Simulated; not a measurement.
Consider CuO.

Input

```
crystal:
  lattice:
    - [2.6452085226, 0.0, 0.0]
    - [0.0, 2.6452085226, 0.0]
    - [0.0, 0.0, 2.6452085226]
  atoms:
    - { symbol: Cu, position: [0.5, 0.5, 0.5], spin: 0.52 }
    - { symbol: O, position: [0.0, 0.0, 0.0], spin: 0.6 }
basis:
  ecutwfc: 420
kpoints:
  mp_grid: { grid: [20, 20, 20] }
hamiltonian:
  xc: pbe
scf:
  occupations: { method: gaussian, width: 0.1 }
output:
  forces: true
  stress: true
  eigenvalues: true
  populations: true
  write_density: true
  write_potential: true
  elf: true
  volumetric_format: npy
magnetization:
  spin_polarized: true
relax:
  adjacent_minimum: "off"
  f_tol: 0.01
  max_steps: 80
  cell: { stress_tol: 0.05 }
```

Command:

```sh
dft run input.yaml --threads 1 --pin off --max-ram 2560MiB --backend cpu --events-out ev --progress --plain --runs-dir out
```

Below, planes, directions and counts refer to the conventional cell (a = 2.65 Å, b = 2.65 Å, c = 2.65 Å, α = 90.00°, β = 90.00°, γ = 90.00°).

Space group Pm-3m; a structure generated by program, which may or may not match a known phase; spin-polarised.

Theory: DFT PBE, scalar-relativistic, plane waves, PAW.

Predict the valence pseudo-density, electron localisation function and spin density between the atoms.

Cu–O (2.29 Å): ρ is about 0.31 e/Å³ halfway; the ELF is about 0.15 at the midpoint (no localised pair shows between them).
The largest spin moments sit on Cu: +0.5 μB; O: +0.5 μB in one cell of 2 atoms: parallel moments (a ferromagnetic arrangement) in this solution. The cell of the calculation (2 atoms) carries 1.0 μB of net spin moment.

Does the calculation give a band gap?

It has no gap at the Fermi level in this calculation; for some compounds with open d or f shells that is a failure of the functional, or of the magnetic order tried, and not a property.

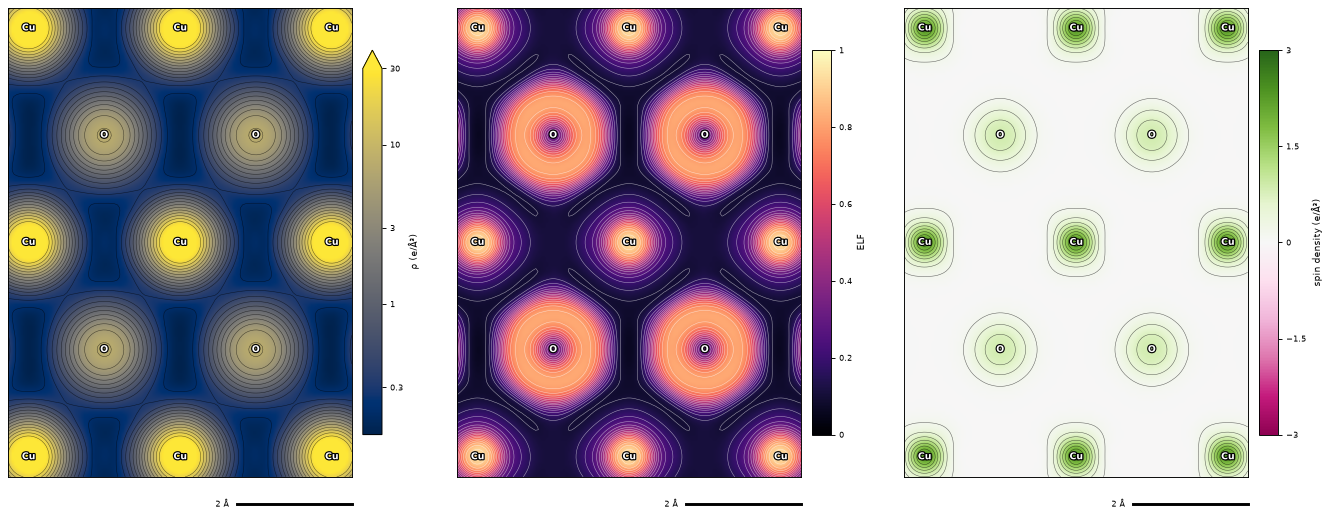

Computed valence pseudo-density, electron localisation function and spin density on the (110) plane of the conventional cell, in this order. 

Timing: a run of the PBE cell relaxation behind this (2 atoms in its input) took 73 s (wall time) on one thread of Intel Xeon Platinum 8259CL (Skylake/Cascade Lake), with a peak memory of 0.51 GiB. The host was shared, and the program was a development build.
